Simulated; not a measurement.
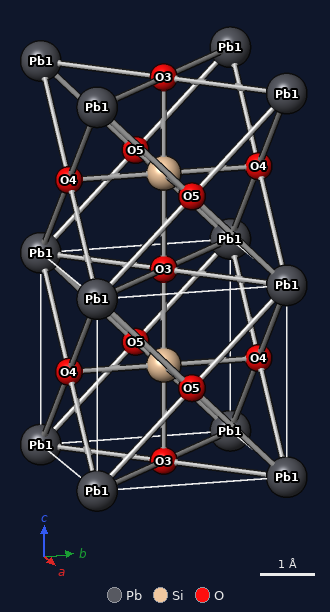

Reference structure: crystalline SiPbO3 (built on the cubic perovskite type) at its r2SCAN-relaxed geometry. A ball-and-stick model of the cell of the calculation, repeated 1 × 1 × 2 with one cell outlined, seen slightly off an axis.

Level of theory: DFT, r2SCAN, plane waves, PAW. (plane-wave cutoff 500 eV; k-point mesh 8 × 8 × 8; occupations fixed; no spin polarisation)

Now this is done to it. The cell is strained by +1.0 % along [1 1 0], −1.0 % along [1 −1 0], none along the third axis (volume 0.0 %). The atoms were relaxed with r2SCAN under that strain, and this is a single point on that geometry.

The input:
```yaml
crystal:
  lattice:
    - [3.7101437639, 0.0371014376, 0.0]
    - [0.0371014376, 3.7101437639, 0.0]
    - [0.0, 0.0, 3.7101437639]
  atoms:
    - { symbol: Pb, position: [0.0, 0.0, 0.0] }
    - { symbol: Si, position: [0.5, 0.5, 0.5] }
    - { symbol: O, position: [0.5, 0.5, 0.0] }
    - { symbol: O, position: [0.5, 0.0, 0.5] }
    - { symbol: O, position: [0.0, 0.5, 0.5] }
kpoints:
  mp_grid: { grid: [8, 8, 8] }
  band_path:
    path: [[0.0, 0.0, 0.0], [0.0, 0.5, 0.0], [0.5, 0.5, 0.0], [0.5, 0.5, 0.5]]
    npoints: 1
hamiltonian:
  xc: r2scan
scf:
  occupations: { method: fixed }
  n_extra_bands: 5
output:
  forces: true
  stress: true
  eigenvalues: true
```

Command:
```bash
dft run input.yaml --threads 4 --pin off --max-ram 4608MiB --backend cpu --events-out ev --progress --plain --runs-dir out
```

> What is the effect?

Energy change: +2.8 meV per atom. The pressure goes from 0.0 to 0.1 GPa. The principal stresses (compression positive) are 4.6 GPa along [1 −1 0], −4.3 GPa along [1 1 0], none along the third axis. All forces vanish by symmetry. Near-neighbour distances before and after: O–Pb 2.623 → 2.597 to 2.650 Å. The space group (tolerance 0.01 Å) goes from Pm-3m (No. 221) to Cmmm (No. 65).

Timing: of two timed runs behind this (r2SCAN single point; inputs of 5 atoms), the shorter took 4.5 s of wall time and the longer 11 s, on 4 threads of Arm Neoverse N1. The hosts were shared, and the program was a development build.
